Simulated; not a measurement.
# Geometry relaxation, with input and output: LaHg (part 1 of 2)

- system: LaHg (2 atoms in the cell)
- method: DFT PBE, scalar-relativistic, plane waves, PAW, no spin polarisation

The structure was built on a prototype by a generator; it need not be a known phase. Figures and captions count atoms from 1; the log counts them from 0 in places.

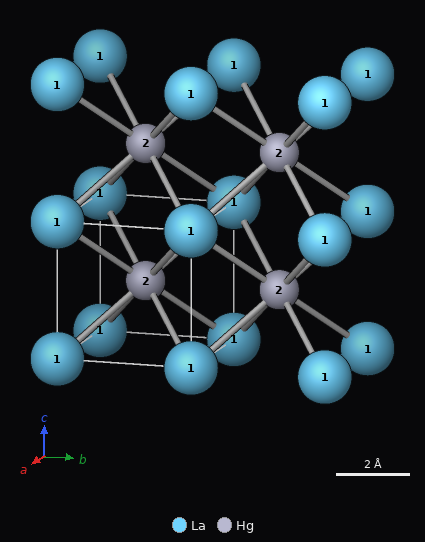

The structure as given in the input (ball-and-stick view of the cell of the calculation, repeated 1 × 2 × 2, seen slightly off an axis; atoms are numbered from 1 in the order of the input). An atom can appear more than once, as a periodic image. Near neighbours in the periodic cell (some may lie outside the picture): La has 8 Hg at 3.33 Å; Hg has 8 La at 3.33 Å.

### Results in brief

| quantity | value |
| --- | --- |
| outcome | converged |
| space group (tolerance 0.01 Å) | Pm-3m (221) |
| electrons treated | 31 |
| free energy | −20064.5513 eV |
| Fermi energy | 12.984 eV |
| gap on the k-point mesh | none (metallic) |
| pressure | 0.00 GPa |
| final volume | 60.12 Å³ |
| largest force (length of the vector) at the end | under 0.001 eV/Å |
| final cell | a = 3.918 Å, b = 3.918 Å, c = 3.918 Å, α = 90.00°, β = 90.00°, γ = 90.00° |
| hardware | 8 threads of Arm Neoverse V2, 24 GiB of memory available, shared host |
| wall time | 2.4 s (CPU time 14 s) |
| peak memory | 0.44 GiB |

### Remarks

Spin–orbit coupling is left out, which matters for Hg.

### The input
```yaml
crystal:
  lattice:
    - [3.84974539, 0.0, 0.0]
    - [0.0, 3.84974539, 0.0]
    - [0.0, 0.0, 3.84974539]
  atoms:
    - { symbol: La, position: [0.0, 0.0, 0.0] }
    - { symbol: Hg, position: [0.5, 0.5, 0.5] }
basis:
  ecutwfc: 420
kpoints:
  mp_grid: { grid: [8, 8, 8] }
hamiltonian:
  xc: pbe
scf:
  occupations: { method: gaussian, width: 0.05 }
output:
  forces: true
  stress: true
  eigenvalues: true
  write_density: true
  write_potential: true
  elf: true
  volumetric_format: npy
relax:
  adjacent_minimum: "off"
  f_tol: 0.005
  max_steps: 80
  cell: { stress_tol: 0.05 }
```

Run as:
```bash
dft run input.yaml --threads 8 --pin off --max-ram 14336MiB --backend cpu --events-out ev --progress --plain --runs-dir out
```

### What the program printed
```
Engine: dft, aarch64-unknown-linux-gnu
Pseudopotentials: kind: paw
Pseudopotential: La, paw, valence charge 11, recommended cutoff 420 eV (normal), La.paw
Pseudopotential: Hg, paw, valence charge 20, recommended cutoff 420 eV (normal), Hg.paw
Functional definition: PBE
  parameter kappa = 0.804
  parameter beta = 0.06672455060314922
  exchange = pbe_x(kappa = kappa, mu = beta*pi^2/3)
  correlation = pbe_c(beta = beta)
Crystal: 2 atoms, lattice volume = 57.055 Å³
Basis set: ecut = 420 eV, 1141 PW (Γ), exchange–correlation on 54×54×54 points (8 copies of the dense FFT grid, shifted against one another)
Bands: 20, of which v1, the nominal top of the filled ones, is band 16 counted from 1 (15 counted from 0)
Symmetry: 48 space group operations
Space group: Pm-3m (ITA 221), of the structure as read, at distance tolerance 3.8e-5 Å
k-points: 35 of 512
Non-local potential: La, projectors of the file, l = 0: 3, l = 1: 2, l = 2: 2, l = 3: 3
Non-local potential: Hg, projectors of the file, l = 0: 3, l = 1: 2, l = 2: 2, l = 3: 1
PAW form: soft (Blöchl's): semilocal exchange-correlation on the pseudo side does not see the compensation charge
PAW one-centre angular grid: La, 590 points (default); XC on 64 Gauss nodes
PAW one-centre angular grid: Hg, 590 points (default); XC on 64 Gauss nodes
Initial density: superposition of atomic densities (neutral atoms: chi_scale 0, normalization atom), corrected by the library's trained network
Initial wavefunctions: pseudopotential atomic-orbital guess
Functional: x = pbe(κ = 0.804, μ = 0.2195149727645171), c = pbe(β = 0.06672455060314922)
SCF iter   1: F=—  HF=-20064.525286 eV  |F-HF|=—  |Δ(HF+E_count)|=         —  Δρ=2.43e-3  dr2=4.75e-3  ethr=1.77e-3  ⟨swp⟩=3.8  Hψ=2926  notcnv=0
preconditioner: auto → Kerker (q_TF=auto, 2.465 Å⁻¹)  [metal: Δε(μ)=0.036 eV  Ē_g=10.054 eV  σ=0.050 eV  W_gap=0.38  n_scr=18 (ndim 8)  ℏωp=22.5 eV  f_vac=0.000  D(μ)=4.17/eV (n_scr^D=32)]
SCF iter   2: F=—  HF=-20064.524630 eV  |F-HF|=—  |Δ(HF+E_count)|=   6.56e-4  Δρ=1.50e-3  dr2=2.11e-3  ethr=1.53e-5  ⟨swp⟩=2.3  Hψ=1436  notcnv=0  defer=5
SCF iter   3: F=—  HF=-20064.524171 eV  |F-HF|=—  |Δ(HF+E_count)|=   4.59e-4  Δρ=2.38e-4  dr2=3.49e-5  ethr=6.81e-6  ⟨swp⟩=2.1  Hψ=1007  notcnv=0  defer=5
SCF iter   4: F=—  HF=-20064.524202 eV  |F-HF|=—  |Δ(HF+E_count)|=   3.07e-5  Δρ=5.07e-5  dr2=1.56e-6  ethr=1.13e-7  ⟨swp⟩=2.0  Hψ=1178  notcnv=0  defer=5
SCF iter   5: F=—  HF=-20064.524202 eV  |F-HF|=—  |Δ(HF+E_count)|=   3.74e-7  Δρ=2.01e-5  dr2=1.69e-7  ethr=5.02e-9  ⟨swp⟩=2.2  Hψ=1249  notcnv=0  defer=5
SCF iter   6: F=-20064.524202 eV  HF=-20064.524202 eV  |F-HF|=2.57e-9  |Δ(HF+E_count)|=   1.52e-8  Δρ=4.05e-6  dr2=7.50e-9  ethr=3.23e-10  ⟨swp⟩=10.5  Hψ=4842  notcnv=0
SCF 1 converged in 6 iterations: F = -20064.524202 eV  dr2 = 7.50e-9
  greatest PAW one-centre occupation: 1.000 electrons in one spin orbital (limit 2), on the Hg atom at site 1 (counted from 0), in its partial waves of l = 0
relax step   1: F+E_penalty+E_count = -20064.52420198 eV  Δ(F+E_penalty+E_count) = +0.000e0 eV  max|allowed force component| = 8.835e-29 eV/Å  Δτ_max = 0.0000 Å  P = +2.968 GPa  Ω = 57.055 Å³  (6 SCF iters, dr2 threshold 1.00e-7 eV, accepted)
Crystal: 2 atoms, lattice volume = 61.190 Å³
Basis set: ecut = 420 eV, 1213 PW (Γ), exchange–correlation on 54×54×54 points (8 copies of the dense FFT grid, shifted against one another)
Initial density: handed on by an earlier stage of this run
Initial wavefunctions: those handed on with the density
iter 1 solved again at ethr=1.92e-4 eV; its pass at ethr=3.10e-3 eV (dr2=5.95e-2 eV) is discarded
SCF iter   1: F=—  HF=-20064.567680 eV  |F-HF|=—  |Δ(HF+E_count)|=         —  Δρ=6.40e-3  dr2=6.22e-2  ethr=1.92e-4  ⟨swp⟩=1.5  Hψ=5005  notcnv=0
preconditioner: auto → Kerker (q_TF=auto, 2.436 Å⁻¹)  [metal: Δε(μ)=0.058 eV  Ē_g=9.984 eV  σ=0.050 eV  W_gap=0.45  n_scr=18 (ndim 8)  ℏωp=21.8 eV  f_vac=0.000  D(μ)=3.31/eV (n_scr^D=26)]
SCF iter   2: F=—  HF=-20064.552981 eV  |F-HF|=—  |Δ(HF+E_count)|=   1.47e-2  Δρ=3.11e-3  dr2=1.60e-2  ethr=1.92e-4  ⟨swp⟩=2.6  Hψ=1130  notcnv=0
SCF iter   3: F=—  HF=-20064.548034 eV  |F-HF|=—  |Δ(HF+E_count)|=   4.95e-3  Δρ=9.85e-4  dr2=9.24e-4  ethr=5.18e-5  ⟨swp⟩=2.1  Hψ=1101  notcnv=0
SCF iter   4: F=—  HF=-20064.547776 eV  |F-HF|=—  |Δ(HF+E_count)|=   2.58e-4  Δρ=1.66e-4  dr2=1.47e-5  ethr=2.98e-6  ⟨swp⟩=2.1  Hψ=1333  notcnv=0
SCF iter   5: F=—  HF=-20064.547827 eV  |F-HF|=—  |Δ(HF+E_count)|=   5.15e-5  Δρ=3.85e-5  dr2=5.58e-7  ethr=4.74e-8  ⟨swp⟩=2.2  Hψ=1237  notcnv=0
SCF iter   6: F=-20064.547828 eV  HF=-20064.547828 eV  |F-HF|=1.48e-8  |Δ(HF+E_count)|=   3.73e-7  Δρ=1.04e-5  dr2=5.49e-8  ethr=6.45e-10  ⟨swp⟩=11.4  Hψ=5781  notcnv=0
SCF 2 converged in 6 iterations: F = -20064.547828 eV  dr2 = 5.49e-8
relax step   2: F+E_penalty+E_count = -20064.54782781 eV  Δ(F+E_penalty+E_count) = -2.363e-2 eV  max|allowed force component| = 4.224e-30 eV/Å  Δτ_max = 0.0000 Å  P = -0.857 GPa  Ω = 61.190 Å³  energy of the carried Pulay correction = -6.303e-4 eV  (6 SCF iters, dr2 threshold 2.00e-7 eV, accepted)
Crystal: 2 atoms, lattice volume = 60.212 Å³
Basis set: ecut = 420 eV, 1189 PW (Γ), exchange–correlation on 54×54×54 points (8 copies of the dense FFT grid, shifted against one another)
iter 1 solved again at ethr=1.01e-5 eV; its pass at ethr=3.10e-3 eV (dr2=3.12e-3 eV) is discarded
SCF iter   1: F=—  HF=-20064.551780 eV  |F-HF|=—  |Δ(HF+E_count)|=         —  Δρ=1.47e-3  dr2=3.15e-3  ethr=1.01e-5  ⟨swp⟩=2.0  Hψ=4753  notcnv=0
preconditioner: auto → Resta (q_TF=auto, 2.443 Å⁻¹)  ε∞=5.9  [insulator: Δε(μ)=0.059 eV  Ē_g=9.858 eV  σ=0.050 eV  W_gap=0.59  n_scr=18 (ndim 8)  ℏωp=21.9 eV  f_vac=0.000  D(μ)=4.22/eV (n_scr^D=32)  ε∞_Penn≈5.9]
SCF iter   2: F=—  HF=-20064.550932 eV  |F-HF|=—  |Δ(HF+E_count)|=   8.48e-4  Δρ=5.44e-4  dr2=3.46e-4  ethr=1.01e-5  ⟨swp⟩=2.0  Hψ=969  notcnv=0
SCF iter   3: F=—  HF=-20064.550820 eV  |F-HF|=—  |Δ(HF+E_count)|=   1.13e-4  Δρ=2.14e-4  dr2=2.82e-5  ethr=1.12e-6  ⟨swp⟩=2.1  Hψ=1112  notcnv=0
SCF iter   4: F=—  HF=-20064.550849 eV  |F-HF|=—  |Δ(HF+E_count)|=   2.96e-5  Δρ=3.97e-5  dr2=5.67e-7  ethr=9.10e-8  ⟨swp⟩=2.3  Hψ=1221  notcnv=0
SCF iter   5: F=-20064.550850 eV  HF=-20064.550850 eV  |F-HF|=1.66e-8  |Δ(HF+E_count)|=   2.97e-7  Δρ=8.61e-6  dr2=4.05e-8  ethr=6.45e-10  ⟨swp⟩=11.3  Hψ=5699  notcnv=0
SCF 3 converged in 5 iterations: F = -20064.550850 eV  dr2 = 4.05e-8
relax step   3: F+E_penalty+E_count = -20064.55084957 eV  Δ(F+E_penalty+E_count) = -3.022e-3 eV  max|allowed force component| = 1.267e-28 eV/Å  Δτ_max = 0.0000 Å  P = -0.074 GPa  Ω = 60.212 Å³  energy of the carried Pulay correction = -4.852e-4 eV  (5 SCF iters, dr2 threshold 2.00e-7 eV, accepted)
Crystal: 2 atoms, lattice volume = 60.122 Å³
iter 1 solved again at ethr=6.39e-8 eV; its pass at ethr=3.10e-3 eV (dr2=1.98e-5 eV) is discarded
SCF iter   1: F=—  HF=-20064.550857 eV  |F-HF|=—  |Δ(HF+E_count)|=         —  Δρ=1.40e-4  dr2=2.80e-5  ethr=6.39e-8  ⟨swp⟩=2.2  Hψ=4672  notcnv=0
preconditioner: auto → Resta (q_TF=auto, 2.443 Å⁻¹)  ε∞=5.9  [insulator: Δε(μ)=0.056 eV  Ē_g=9.898 eV  σ=0.050 eV  W_gap=0.57  n_scr=18 (ndim 8)  ℏωp=21.9 eV  f_vac=0.000  D(μ)=4.11/eV (n_scr^D=32)  ε∞_Penn≈5.9]
SCF iter   2: F=—  HF=-20064.550893 eV  |F-HF|=—  |Δ(HF+E_count)|=   3.51e-5  Δρ=5.13e-5  dr2=3.01e-6  ethr=6.39e-8  ⟨swp⟩=2.0  Hψ=963  notcnv=0
SCF iter   3: F=—  HF=-20064.550883 eV  |F-HF|=—  |Δ(HF+E_count)|=   9.22e-6  Δρ=2.11e-5  dr2=2.60e-7  ethr=9.70e-9  ⟨swp⟩=2.0  Hψ=1013  notcnv=0
SCF iter   4: F=-20064.550883 eV  HF=-20064.550883 eV  |F-HF|=3.21e-9  |Δ(HF+E_count)|=   3.75e-8  Δρ=4.51e-6  dr2=8.59e-9  ethr=4.36e-11  ⟨swp⟩=7.8  Hψ=5027  notcnv=0
SCF 4 converged in 4 iterations: F = -20064.550883 eV  dr2 = 8.59e-9
relax step   4: F+E_penalty+E_count = -20064.55088325 eV  Δ(F+E_penalty+E_count) = -3.369e-5 eV  max|allowed force component| = 2.538e-29 eV/Å  Δτ_max = 0.0000 Å  P = +0.002 GPa  Ω = 60.122 Å³  energy of the carried Pulay correction = -4.717e-4 eV  (4 SCF iters, dr2 threshold 1.35e-8 eV, accepted)
Initial wavefunctions: pseudopotential atomic-orbital guess (no wavefunctions were taken with the density)
iter 1 solved again at ethr=1.53e-8 eV; its pass at ethr=3.10e-3 eV (dr2=4.75e-6 eV) is discarded
SCF iter   1: F=—  HF=-20064.550964 eV  |F-HF|=—  |Δ(HF+E_count)|=         —  Δρ=3.03e-4  dr2=1.83e-6  ethr=1.53e-8  ⟨swp⟩=3.9  Hψ=5196  notcnv=0
preconditioner: auto → Resta (q_TF=auto, 2.443 Å⁻¹)  ε∞=5.9  [insulator: Δε(μ)=0.055 eV  Ē_g=9.901 eV  σ=0.050 eV  W_gap=0.56  n_scr=18 (ndim 8)  ℏωp=21.9 eV  f_vac=0.000  D(μ)=4.09/eV (n_scr^D=32)  ε∞_Penn≈5.9]
SCF iter   2: F=—  HF=-20064.551238 eV  |F-HF|=—  |Δ(HF+E_count)|=   2.74e-4  Δρ=1.53e-4  dr2=4.54e-7  ethr=5.89e-9  ⟨swp⟩=2.0  Hψ=1222  notcnv=0
SCF iter   3: F=—  HF=-20064.551324 eV  |F-HF|=—  |Δ(HF+E_count)|=   8.59e-5  Δρ=8.36e-6  dr2=5.89e-9  ethr=1.46e-9  ⟨swp⟩=2.7  Hψ=1114  notcnv=0
SCF iter   4: F=—  HF=-20064.551324 eV  |F-HF|=—  |Δ(HF+E_count)|=   2.05e-7  Δρ=8.24e-7  dr2=1.71e-10  ethr=1.90e-11  ⟨swp⟩=2.2  Hψ=1220  notcnv=0
SCF iter   5: F=-20064.551324 eV  HF=-20064.551324 eV  |F-HF|=2.18e-11  |Δ(HF+E_count)|=  3.38e-10  Δρ=1.72e-7  dr2=1.31e-11  ethr=1.00e-12  ⟨swp⟩=6.5  Hψ=3523  notcnv=0
SCF 5 converged in 5 iterations: F = -20064.551324 eV  dr2 = 1.31e-11
relax step   5: F+E_penalty+E_count = -20064.55132440 eV  Δ(F+E_penalty+E_count) = -4.411e-4 eV  max|allowed force component| = 4.194e-29 eV/Å  Δτ_max = 0.0000 Å  P = -0.001 GPa  Ω = 60.122 Å³  stress off target by 7.76e-4 GPa  SCF on the basis re-selected at this cell (its energy is not comparable with the rows above)  (5 SCF iters)
```

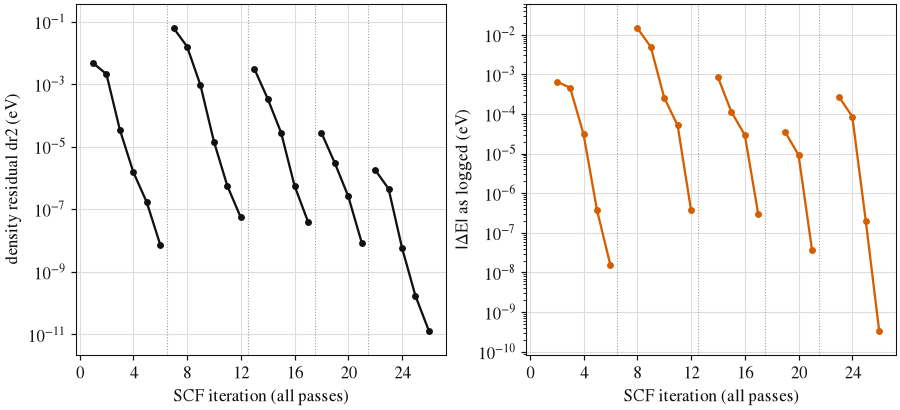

Convergence of the self-consistent field: density residual dr2 and size of the energy change against the SCF iteration. The dotted lines part the SCF passes of the relaxation: geometry steps, rejected trials and re-solves on a re-selected basis. The 5 passes take 4 to 6 iterations each, 26 in all.

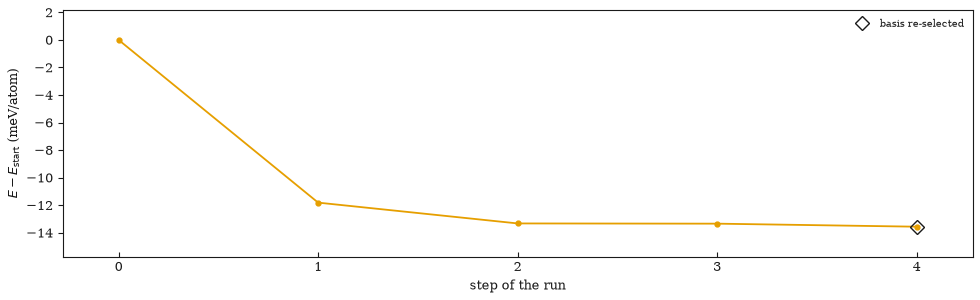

Progress of the relaxation, step by step (the first geometry is step 0 here and step 1 in the log).
